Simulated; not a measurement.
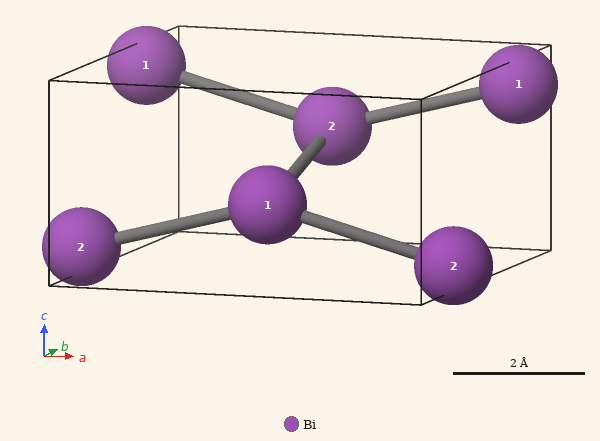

**Figure 1.** The input geometry (ball-and-stick view of the cell 2 times as large as that of the calculation, set on its symmetry axes, seen slightly off an axis; atoms are numbered from 1 in the order of the input). An atom can appear more than once, as a periodic image.

## Geometry relaxation of Bi

Bi (I4₁/amd, 2 atoms in the cell), computed with DFT, PBE, PAW with the program's default frozen-core files, scalar-relativistic, no spin polarisation.

Its volume is 0.85 times that of the source entry. It belongs to a series of runs on one base structure; here: shape and atoms relaxed at 0.85 of the volume. Figures and captions count atoms from 1; the log counts them from 0 in places.

## Log
```
Engine: dft, aarch64-unknown-linux-gnu
Pseudopotentials: kind: paw
Pseudopotential: Bi, paw, valence charge 15, recommended cutoff 420 eV (normal), Bi.paw
Functional definition: PBE
  parameter kappa = 0.804
  parameter beta = 0.06672455060314922
  exchange = pbe_x(kappa = kappa, mu = beta*pi^2/3)
  correlation = pbe_c(beta = beta)
Crystal: 2 atoms, lattice volume = 57.950 Å³
Basis set: ecut = 420 eV, 1141 PW (Γ), exchange–correlation on 64×64×64 points (8 copies of the dense FFT grid, shifted against one another)
Bands: 19, of which v1, the nominal top of the filled ones, is band 15 counted from 1 (14 counted from 0)
Symmetry: 16 space group operations
Space group: I41/amd (ITA 141), of the structure as read, at distance tolerance 3.9e-5 Å
k-points: 196 of 2197
Non-local potential: Bi, projectors of the file, l = 0: 2, l = 1: 2, l = 2: 2, l = 3: 2
PAW form: soft (Blöchl's): semilocal exchange-correlation on the pseudo side does not see the compensation charge
PAW one-centre angular grid: Bi, 590 points (default); XC on 64 Gauss nodes
Initial density: superposition of atomic densities (neutral atoms: chi_scale 0, normalization atom), corrected by the library's trained network
Initial wavefunctions: pseudopotential atomic-orbital guess
Functional: x = pbe(κ = 0.804, μ = 0.2195149727645171), c = pbe(β = 0.06672455060314922)
SCF iter   1: F=—  HF=-24792.713493 eV  |F-HF|=—  |Δ(HF+E_count)|=         —  Δρ=1.25e-3  dr2=1.07e-3  ethr=1.77e-3  ⟨swp⟩=5.9  Hψ=17397  notcnv=0
preconditioner: auto → Kerker (q_TF=auto, 2.445 Å⁻¹)  [metal: Δε(μ)=0.031 eV  Ē_g=20.949 eV  σ=0.080 eV  W_gap=0.10  n_scr=16 (ndim 8)  ℏωp=26.7 eV  f_vac=0.000  D(μ)=0.99/eV (n_scr^D=4)]
SCF iter   2: F=—  HF=-24792.712291 eV  |F-HF|=—  |Δ(HF+E_count)|=   1.20e-3  Δρ=8.27e-4  dr2=4.24e-4  ethr=3.56e-6  ⟨swp⟩=2.4  Hψ=8203  notcnv=0
SCF iter   3: F=—  HF=-24792.712247 eV  |F-HF|=—  |Δ(HF+E_count)|=   4.42e-5  Δρ=2.64e-4  dr2=5.03e-5  ethr=1.41e-6  ⟨swp⟩=2.0  Hψ=4750  notcnv=0
SCF iter   4: F=—  HF=-24792.712226 eV  |F-HF|=—  |Δ(HF+E_count)|=   2.06e-5  Δρ=1.31e-4  dr2=7.46e-6  ethr=1.68e-7  ⟨swp⟩=2.9  Hψ=6761  notcnv=0
SCF iter   5: F=—  HF=-24792.712224 eV  |F-HF|=—  |Δ(HF+E_count)|=   2.09e-6  Δρ=2.06e-5  dr2=1.61e-7  ethr=2.49e-8  ⟨swp⟩=2.0  Hψ=6651  notcnv=0
SCF iter   6: F=-24792.712224 eV  HF=-24792.712224 eV  |F-HF|=2.25e-8  |Δ(HF+E_count)|=   1.40e-8  Δρ=8.69e-6  dr2=2.85e-8  ethr=3.33e-10  ⟨swp⟩=8.6  Hψ=23624  notcnv=0
SCF 1 converged in 6 iterations: F = -24792.712224 eV  dr2 = 2.85e-8
  greatest PAW one-centre occupation: 0.988 electrons in one spin orbital (limit 2), on the Bi atom at site 1 (counted from 0), in its partial waves of l = 2
relax step   1: F+E_penalty+E_count = -24792.71222394 eV  Δ(F+E_penalty+E_count) = +0.000e0 eV  max|allowed force component| = 4.163e-17 eV/Å  Δτ_max = 0.0000 Å  P = +11.374 GPa  Ω = 57.950 Å³  fix = [volume]  reactions: volume +11.374 GPa  (6 SCF iters, dr2 threshold 1.00e-7 eV, accepted)
Initial density: handed on by an earlier stage of this run
Initial wavefunctions: those handed on with the density
iter 1 solved again at ethr=7.95e-8 eV; its pass at ethr=3.10e-3 eV (dr2=2.38e-5 eV) is discarded
SCF iter   1: F=—  HF=-24792.712370 eV  |F-HF|=—  |Δ(HF+E_count)|=         —  Δρ=4.78e-5  dr2=8.61e-7  ethr=7.95e-8  ⟨swp⟩=3.0  Hψ=24007  notcnv=0
preconditioner: auto → Kerker (q_TF=auto, 2.445 Å⁻¹)  [metal: Δε(μ)=0.015 eV  Ē_g=20.940 eV  σ=0.080 eV  W_gap=0.05  n_scr=16 (ndim 8)  ℏωp=26.7 eV  f_vac=0.000  D(μ)=1.00/eV (n_scr^D=4)]
SCF iter   2: F=—  HF=-24792.712376 eV  |F-HF|=—  |Δ(HF+E_count)|=   5.73e-6  Δρ=3.09e-5  dr2=3.67e-7  ethr=2.87e-9  ⟨swp⟩=1.0  Hψ=3729  notcnv=0
SCF iter   3: F=-24792.712376 eV  HF=-24792.712376 eV  |F-HF|=4.07e-10  |Δ(HF+E_count)|=   1.49e-7  Δρ=2.06e-6  dr2=1.74e-9  ethr=4.47e-10  ⟨swp⟩=7.2  Hψ=25018  notcnv=0
SCF 2 converged in 3 iterations: F = -24792.712376 eV  dr2 = 1.74e-9
relax step   2: F+E_penalty+E_count = -24792.71237628 eV  Δ(F+E_penalty+E_count) = -1.523e-4 eV  max|allowed force component| = 2.082e-17 eV/Å  Δτ_max = 0.0000 Å  P = +11.367 GPa  Ω = 57.950 Å³  energy of the carried Pulay correction = -2.884e-7 eV  fix = [volume]  reactions: volume +11.367 GPa  (3 SCF iters, dr2 threshold 1.34e-7 eV, accepted)
Initial wavefunctions: pseudopotential atomic-orbital guess (no wavefunctions were taken with the density)
iter 1 solved again at ethr=1.17e-7 eV; its pass at ethr=3.10e-3 eV (dr2=3.52e-5 eV) is discarded
SCF iter   1: F=—  HF=-24792.712373 eV  |F-HF|=—  |Δ(HF+E_count)|=         —  Δρ=3.24e-6  dr2=2.28e-9  ethr=1.17e-7  ⟨swp⟩=3.9  Hψ=28513  notcnv=0
eigensolver tolerance schedule: the retry pair's looser diagonalisation over-reported the residual by 15415.61 of it (diagonalisation noise at 1.40 of the residual, at the tolerance the schedule requests for it); recorded, not acted on — ethr = c·dr2/N_el stays at c = 1.0e-1
preconditioner: auto → Kerker (q_TF=auto, 2.445 Å⁻¹)  [metal: Δε(μ)=0.014 eV  Ē_g=20.941 eV  σ=0.080 eV  W_gap=0.04  n_scr=16 (ndim 8)  ℏωp=26.7 eV  f_vac=0.000  D(μ)=1.00/eV (n_scr^D=4)]
SCF iter   2: F=—  HF=-24792.712379 eV  |F-HF|=—  |Δ(HF+E_count)|=   5.78e-6  Δρ=1.75e-6  dr2=7.77e-10  ethr=7.60e-12  ⟨swp⟩=4.0  Hψ=9890  notcnv=0
SCF iter   3: F=—  HF=-24792.712379 eV  |F-HF|=—  |Δ(HF+E_count)|=  8.88e-10  Δρ=3.98e-7  dr2=7.34e-11  ethr=2.59e-12  ⟨swp⟩=2.1  Hψ=4861  notcnv=0
SCF iter   4: F=-24792.712379 eV  HF=-24792.712379 eV  |F-HF|=3.64e-12  |Δ(HF+E_count)|=  7.28e-12  Δρ=1.84e-7  dr2=1.52e-11  ethr=1.00e-12  ⟨swp⟩=7.6  Hψ=21547  notcnv=0
SCF 3 converged in 4 iterations: F = -24792.712379 eV  dr2 = 1.52e-11
relax step   3: F+E_penalty+E_count = -24792.71237894 eV  Δ(F+E_penalty+E_count) = -2.667e-6 eV  max|allowed force component| = 6.939e-18 eV/Å  Δτ_max = 0.0000 Å  P = +11.367 GPa  Ω = 57.950 Å³  fix = [volume]  reactions: volume +11.367 GPa  stress off target by 1.14e-3 GPa on what of the cell is left free  SCF on the basis re-selected at this cell (its energy is not comparable with the rows above)  (4 SCF iters)
```

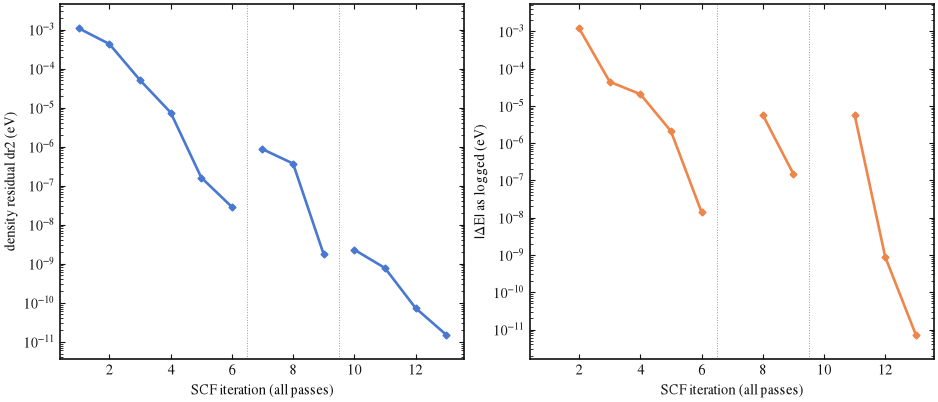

**Figure 2.** Convergence of the self-consistent field: density residual dr2 and size of the energy change against the SCF iteration. The dotted lines part the SCF passes of the relaxation: geometry steps, rejected trials and re-solves on a re-selected basis. The passes take 6, 3 and 4 iterations.

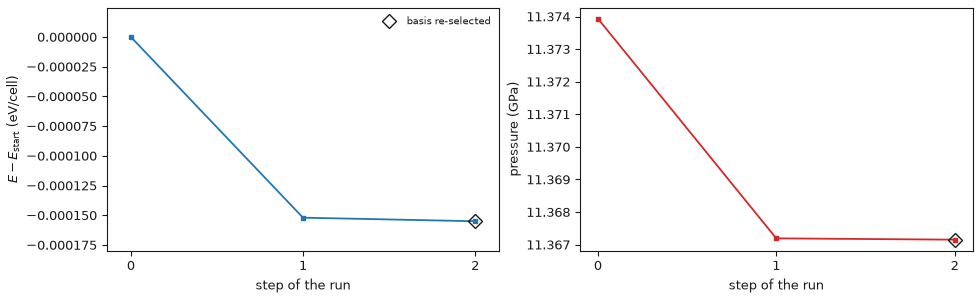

**Figure 3.** Progress of the relaxation, step by step (the first geometry is step 0 here and step 1 in the log). No atom moves by more than 0.005 Å relative to the cell. Among the contacts that change: Bi1–Bi1 3.181 → 3.189 Å. The space group stays I4_1/amd (No. 141). The energy falls by 0.2 meV per cell of the calculation in 1 geometry step. All forces vanish by symmetry, so only the cell relaxes. The pressure goes from 11.37 to 11.37 GPa. A last SCF at the same geometry on a re-selected plane-wave basis shifts the energy by next to nothing (0.0 meV per cell of the calculation). (Atoms are counted from 1 in the order of the input.)

```
basis re-selected at this cell: Δ(F+E_penalty+E_count) = -2.667e-6 eV, ΔP = -0.000 GPa vs the last step (what re-selecting the basis moved, of the pressure what is left beyond the Pulay correction that the steps carried, after the strain that the cell walked since its last selection, with what the two solves' SCF thresholds leave and, on support functions, any second-order correction that the steps lacked; it is no measure of the basis error at this ecutwfc). This SCF's stress stands 1.14e-3 GPa from its target on what of the cell is left free (relax.cell.stress_tol is 8.00e-2 GPa) and its largest allowed force component is 6.94e-18 eV/Å (relax.f_tol is 5.00e-3 eV/Å): within both
SCF converged after 4 iterations
Free energy (F): -24792.712379 eV
Harris-Foulkes:  -24792.712379 eV  (|F-HF|=3.64e-12)
Internal energy: -24792.691357 eV  (E = F + TS)
E sigma→0 (E₀):  -24792.701868 eV
Entropy (-TS):   -0.021022 eV (-10.511 meV/atom)
Fermi energy:    12.974252 eV
--- Per-component energies (eV) ---
  E_band       = -131.798074
  E_kinetic    = 609.224754
  E_local      = -2754.469908  (includes V_loc(G=0)·N_el)
  E_nonlocal   = 1119.475481
  E_hartree    = 878.479331
  E_xc         = -304.984458
  E_vxc        = -291.759957  (∫ρ·V_xc dr)
  E_paw        = -21325.886157  (= ΣΔE_a)
  E_vpaw       = -571.226297  (= ΣTr[D̂ρ^β])
  E_aug_tail   = -0.000875  (compensation charges beyond the density's cutoff)
  E_ewald      = -3014.529524
  E_smearing   = -0.021022  (= −TS)
  E_closure    = 0.000000  (closes the sum)
  Σ components = -24792.712379   (vs F -24792.712379, Δ=0.00e0)
--- Forces (eV/Å), atoms counted from 1 ---
  atom   1  Bi     0.00000000    -0.00000000     0.00000000
  atom   2  Bi     0.00000000    -0.00000000     0.00000000
  max |Σ_I F_I| component: 6.94e-17 eV/Å
--- Stress (GPa, compression-positive) ---
       11.367727      -0.000000      -0.000000
       -0.000000      11.367727      -0.000000
        0.000000       0.000000      11.366010
  P = ⅓ Tr σ = 11.3672 GPa (113.672 kbar)
--- Band table (eV; the first three rows and the last of 196) ---
  k-point 0: bands = ["-10.3345", "-10.2680", "-10.2033", "-10.1792", "-9.9825", "-9.9825", "-9.9716", "-9.9716", "-9.8929", "-9.7598", "-1.3316", "3.9650", "9.3532", "9.3532", "15.3518", "16.8441", "16.8441", "18.0540", "18.0994"]
  k-point 1: bands = ["-10.3285", "-10.2684", "-10.2061", "-10.1747", "-9.9853", "-9.9802", "-9.9706", "-9.9698", "-9.8961", "-9.7657", "-1.2842", "3.8099", "9.4163", "9.4523", "15.5486", "16.4754", "16.5039", "18.0447", "18.0689"]
  k-point 2: bands = ["-10.3109", "-10.2695", "-10.2138", "-10.1616", "-9.9939", "-9.9742", "-9.9681", "-9.9644", "-9.9056", "-9.7825", "-1.1425", "3.3936", "9.6048", "9.7170", "15.6704", "15.7505", "16.1223", "17.9038", "17.9976"]
  k-point 195: bands = ["-10.2768", "-10.2758", "-10.0453", "-10.0325", "-10.0190", "-10.0148", "-9.9796", "-9.9720", "-9.9672", "-9.9645", "1.2339", "1.3300", "6.9747", "7.0793", "16.7565", "16.7587", "19.1664", "19.4365", "23.1695"]
--- Relaxed structure (2 steps of the walk, 2 accepted, 1 SCFs on fresh bases) ---
  F+E_penalty+E_count = -24792.71237894 eV   max|allowed force component| = 6.939e-18 eV/Å   (the final SCF, on the basis selected at the relaxed cell)
  cell:  # Å, volume = 57.9500 Å³
    - [-3.0143032707109576, 3.0143032707109576, 1.5944830523859215]
    - [3.0143032707109576, -3.0143032707109576, 1.5944830523859215]
    - [3.0143032707109576, 3.0143032707109576, -1.5944830523859215]
  atoms:
    - { symbol: Bi, position: [-0.37499999999999994, -0.12500000000000003, -0.24999999999999997] }
    - { symbol: Bi, position: [0.37499999999999994, 0.12500000000000003, 0.24999999999999997] }
```

## File rho_z.tsv
```
# z_ang	rho[e/angstrom^3]
# format = dft-planar-average/11
# lattice	-3.014303271	3.014303271	1.594483052
# lattice	3.014303271	-3.014303271	1.594483052
# lattice	3.014303271	3.014303271	-1.594483052
# sites	2
# site	83	-0.000000000	-1.507151635	-0.398620763
# site	83	0.000000000	1.507151635	0.398620763
0.000000	2.157630e-1
0.142228	2.277301e-1
0.284457	2.724446e-1
0.426685	3.631654e-1
0.568914	4.921316e-1
0.711142	6.331348e-1
0.853371	7.590117e-1
0.995599	8.467187e-1
1.137828	8.785592e-1
1.280056	8.467187e-1
1.422284	7.590117e-1
1.564513	6.331348e-1
1.706741	4.921316e-1
1.848970	3.631654e-1
1.991198	2.724446e-1
2.133427	2.277301e-1
2.275655	2.157630e-1
2.417884	2.277301e-1
2.560112	2.724446e-1
2.702340	3.631654e-1
2.844569	4.921316e-1
2.986797	6.331348e-1
3.129026	7.590117e-1
3.271254	8.467187e-1
3.413483	8.785592e-1
3.555711	8.467187e-1
3.697940	7.590117e-1
3.840168	6.331348e-1
3.982396	4.921316e-1
4.124625	3.631654e-1
4.266853	2.724446e-1
4.409082	2.277301e-1
```

## File v_z.tsv
```
# z_ang	v_es[eV]	v_tot[eV]
# format = dft-planar-average/11
# xc	pbe
# density_cutoff_ev	1680
# datasets	Bi=:simpson_from_first_knot:soft
# lattice	-3.014303271	3.014303271	1.594483052
# lattice	3.014303271	-3.014303271	1.594483052
# lattice	3.014303271	3.014303271	-1.594483052
# sites	2
# site	83	-0.000000000	-1.507151635	-0.398620763
# site	83	0.000000000	1.507151635	0.398620763
0.000000	1.085828e1	1.500738e0
0.142228	1.050669e1	1.062491e0
0.284457	9.398217e0	-3.021600e-1
0.426685	7.490143e0	-2.565271e0
0.568914	5.045436e0	-5.359829e0
0.711142	2.584426e0	-8.117244e0
0.853371	5.851874e-1	-1.034760e1
0.995599	-6.738844e-1	-1.176331e1
1.137828	-1.097310e0	-1.224431e1
1.280056	-6.738844e-1	-1.176331e1
1.422284	5.851874e-1	-1.034760e1
1.564513	2.584426e0	-8.117244e0
1.706741	5.045436e0	-5.359829e0
1.848970	7.490143e0	-2.565271e0
1.991198	9.398217e0	-3.021600e-1
2.133427	1.050669e1	1.062491e0
2.275655	1.085828e1	1.500738e0
2.417884	1.050669e1	1.062491e0
2.560112	9.398217e0	-3.021600e-1
2.702340	7.490143e0	-2.565271e0
2.844569	5.045436e0	-5.359829e0
2.986797	2.584426e0	-8.117244e0
3.129026	5.851874e-1	-1.034760e1
3.271254	-6.738844e-1	-1.176331e1
3.413483	-1.097310e0	-1.224431e1
3.555711	-6.738844e-1	-1.176331e1
3.697940	5.851874e-1	-1.034760e1
3.840168	2.584426e0	-8.117244e0
3.982396	5.045436e0	-5.359829e0
4.124625	7.490143e0	-2.565271e0
4.266853	9.398217e0	-3.021600e-1
4.409082	1.050669e1	1.062491e0
```

## Trajectory as extended XYZ (Å, eV, eV/Å), 3 frames, from step=1 to step=3
```
2
Lattice="-3.0180 3.0180 1.5906 3.0180 -3.0180 1.5906 3.0180 3.0180 -1.5906" Properties=species:S:1:pos:R:3:forces:R:3 step=1 energy=-24792.71222 pressure_GPa=11.37
Bi    0.0000   -1.5090   -0.3976    0.0000   0.0000   0.0000
Bi    0.0000    1.5090    0.3976    0.0000   0.0000   0.0000
2
Lattice="-3.0143 3.0143 1.5945 3.0143 -3.0143 1.5945 3.0143 3.0143 -1.5945" Properties=species:S:1:pos:R:3:forces:R:3 step=2 energy=-24792.71238 pressure_GPa=11.37
Bi    0.0000   -1.5072   -0.3986    0.0000   0.0000   0.0000
Bi    0.0000    1.5072    0.3986    0.0000   0.0000   0.0000
2
Lattice="-3.0143 3.0143 1.5945 3.0143 -3.0143 1.5945 3.0143 3.0143 -1.5945" Properties=species:S:1:pos:R:3:forces:R:3 step=3 energy=-24792.71238 pressure_GPa=11.37
Bi    0.0000   -1.5072   -0.3986    0.0000   0.0000   0.0000
Bi    0.0000    1.5072    0.3986    0.0000   0.0000   0.0000
```

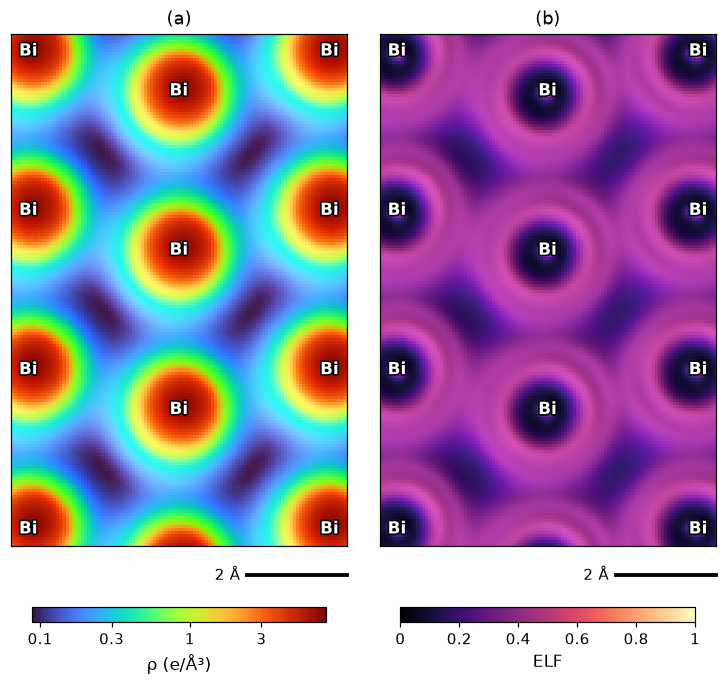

**Figure 4.** (a) valence charge density (pseudo); (b) ELF on the (010) plane of the conventional cell. Bi–Bi (3.12 Å): ρ at the midpoint is about 0.25 e/Å³; the ELF is about 0.40 at the midpoint, as expected for metallic bonding. Bi–Bi (3.19 Å): the density is about 0.22 e/Å³ at the midpoint; the ELF is about 0.35 at the midpoint (nearly free electrons, as in a simple metal). Away from the nuclei the density in this plane falls to 0.09 e/Å³ at its lowest. The strong features right at Bi lie inside the PAW spheres (semicore, d or f shells) and say nothing about bonding. Core electrons are frozen (PAW), so the fields are smoothed inside the atomic spheres.

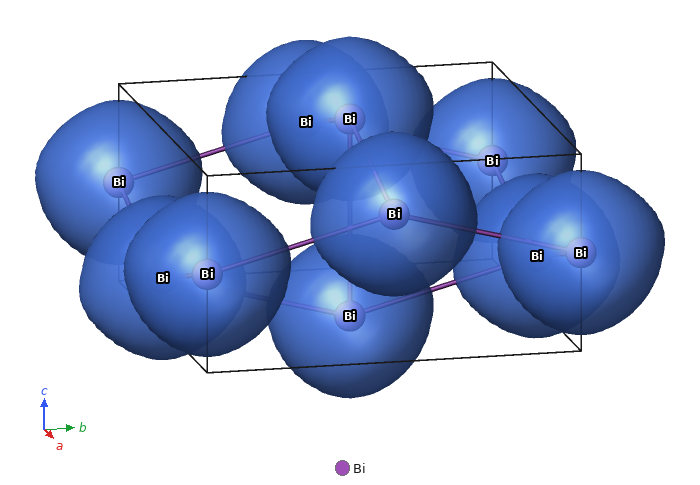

**Figure 5.** Isosurface of the valence electron density at 0.3 e/Å³ (blue), seen slightly off an axis. Sticks mark near contacts. The outline is the cell set on symmetry axes. At this value the density breaks into separate islands; it holds about 80 % of the electrons treated as valence (semicore included). It is pinched off along the Bi–Bi (3.12 Å) and Bi–Bi (3.19 Å) contacts. On the grid the lowest density along these lines, outside the cores, is 0.25 e/Å³ (Bi–Bi, 3.12 Å) and 0.22 e/Å³ (Bi–Bi, 3.19 Å).

This output came from the following input.

## Input
```yaml
crystal:
  lattice:
    - [-3.0179906577, 3.0179906577, 1.5905891475]
    - [3.0179906577, -3.0179906577, 1.5905891475]
    - [3.0179906577, 3.0179906577, -1.5905891475]
  atoms:
    - { symbol: Bi, position: [-0.375, -0.125, -0.25] }
    - { symbol: Bi, position: [0.375, 0.125, 0.25] }
kpoints:
  mp_grid: { grid: [13, 13, 13] }
scf:
  occupations: { method: fermi_dirac, width: 0.08 }
hamiltonian:
  xc: pbe
  pseudopotentials: { kind: paw }
output:
  forces: true
  stress: true
  write_density: true
  write_potential: true
  elf: true
  volumetric_format: npy
relax:
  f_tol: 0.005
  max_steps: 30
  cell: { stress_tol: 0.08, fix: [volume] }
```

Launched with:
```bash
dft run input.yaml --threads 1 --pin off --max-ram 2048MiB --backend cpu --events-out ev --progress --plain --runs-dir out
```

## Results in brief

```csv
quantity,value
outcome,converged
space group (tolerance 0.01 Å),I4₁/amd (141)
electrons treated,30
free energy,−24792.7124 eV
Fermi energy,12.974 eV
pressure,11.37 GPa
final volume,57.95 Å³
largest force (length of the vector) at the end,under 0.001 eV/Å
final cell,"a = 4.551 Å, b = 4.551 Å, c = 4.551 Å, α = 97.05°, β = 97.05°, γ = 138.98°"
hardware,"1 thread of Arm Neoverse V1, 112 GiB of memory available, shared host"
wall time,34 s
peak memory,0.47 GiB
```

Spin–orbit coupling is left out, which matters for Bi. The cell is under a pressure of 11.4 GPa at this level, so it is not at its equilibrium volume.
